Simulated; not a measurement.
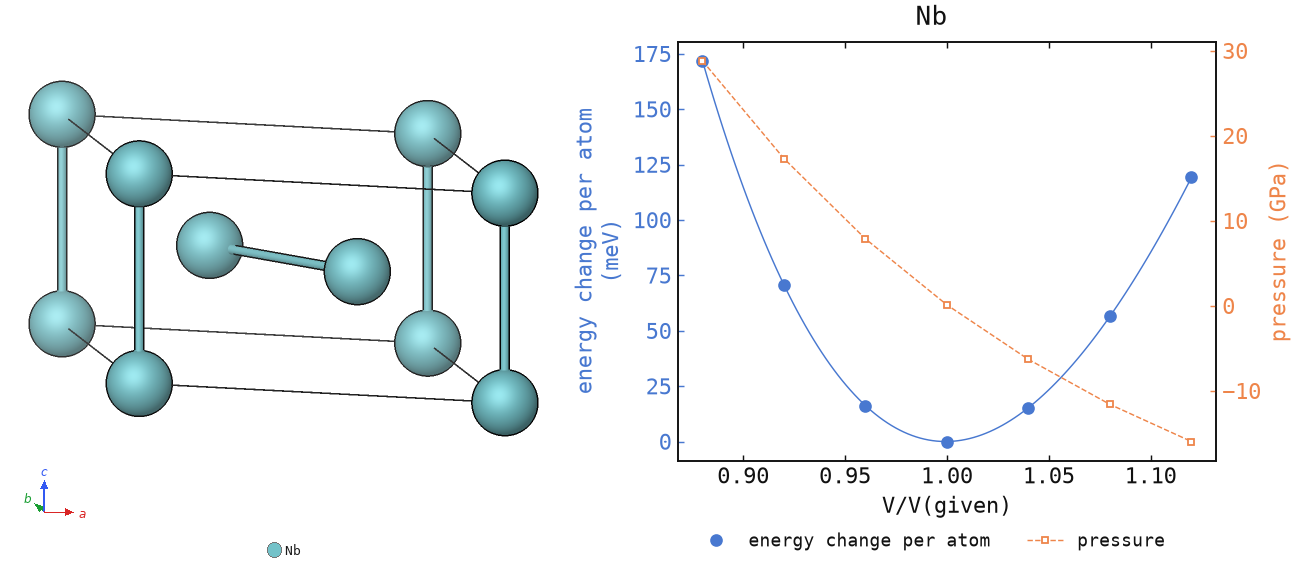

Caption: Energy change per atom and pressure against V/V(given) for Nb, space group P6/mmm (No. 191). The conventional cell is drawn beside the plot.

V(given) is 17.85 Å³/atom.

A third-order Birch–Murnaghan fit gives V0 = 17.84 Å³/atom, B0 = 176 GPa and B′ = 3.8. The energy change per atom is 172 meV at V/V(given) 0.88 and 119 meV at 1.12; the lowest computed point is at V/V(given) 1.00 (0 meV). The pressure falls from 28.80 GPa at V/V(given) 0.88 to −15.97 GPa at 1.12, and changes sign near 1.00.

Computed with an electronic-structure code: plane-wave DFT, scalar-relativistic PAW made under PBE with cores redone for the functional, no dispersion; the given relaxed cell is scaled uniformly, energy at zero smearing counts from the unscaled cell, pressure at the given Fermi-Dirac smearing is positive in compression. Level: PBEsol, no spin polarisation.

wave cutoff 420 eV; smearing width 0.1 eV; k mesh 9×9×13.

Cell as given: a = 4.826 Å, b = 4.826 Å, c = 2.656 Å, α = 90.00°, β = 90.00°, γ = 120.00°; 3 atoms.

Cost: 7 timed runs behind this (PBEsol equation of state; inputs of 3 atoms) needed 2.3 to 3.7 s of wall time each (median 2.6 s), on 2 threads of Arm Neoverse V1. The hosts were shared, so the times are rough. The program was a development build.
